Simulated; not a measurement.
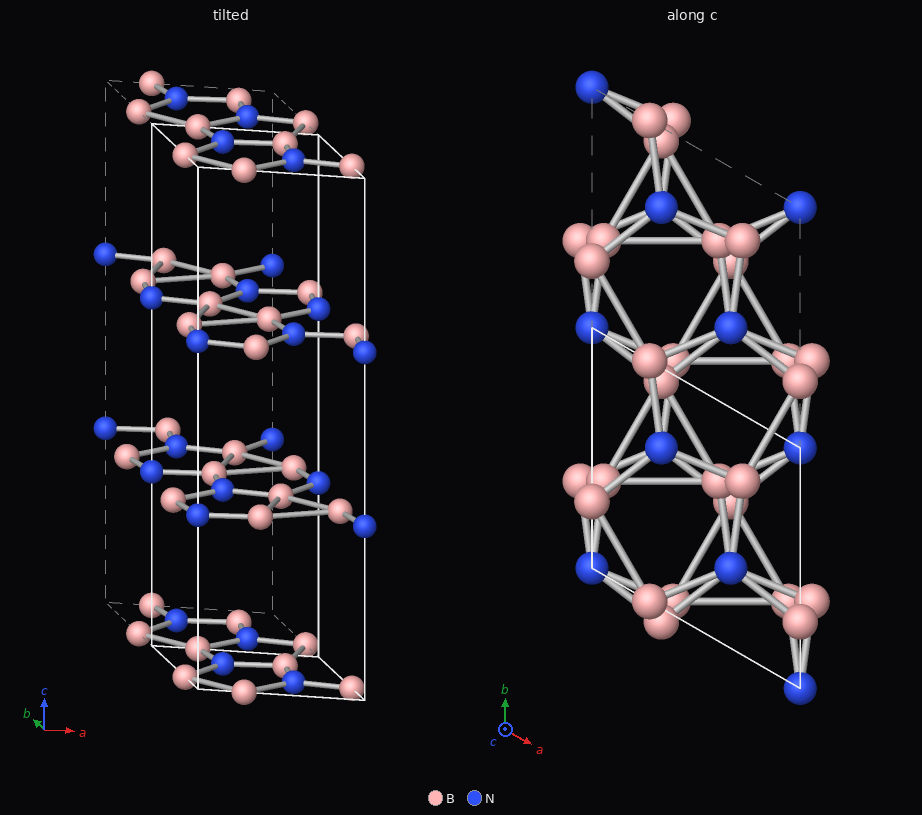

View slightly off an axis and along the c axis, drawn as a ball-and-stick model. A 1×2×1 array of cells is drawn; the conventional unit cell has the solid edges.

B₃N₂, space group R32 (No. 155), a = 3.97 Å, b = 3.97 Å, c = 12.46 Å, α = 90.00°, β = 90.00°, γ = 120.00°.

Level of theory and settings: DFT PBE, scalar-relativistic, plane waves, PAW, plane-wave cutoff 420 eV, k-points about 0.16 Å⁻¹ apart, Gaussian smearing of 0.1 eV, no spin polarisation.

Question: How large a gap does the method give, if there is one?

Answer: No gap: in this calculation bands cross the Fermi level.

Question: What is the computed pressure?

Answer: The computed pressure is 0.0 GPa, close to zero.

The initial geometry was a structure type filled with these elements by a generator (whether the compound takes this form wasn't checked). Earlier steps of the study, as a rule a relaxation of our own, may have changed the cell and positions, so they can lie some per cent off the listed ones. The program was used for an electronic-structure calculation on it.

Timing: the PBE single point behind this (5 atoms in its input) took 5.1 min of wall time on one thread of Intel Xeon at 2.5 GHz (Skylake/Cascade Lake), with a peak memory of 0.55 GiB. The host was shared with other jobs. The program was a development build.
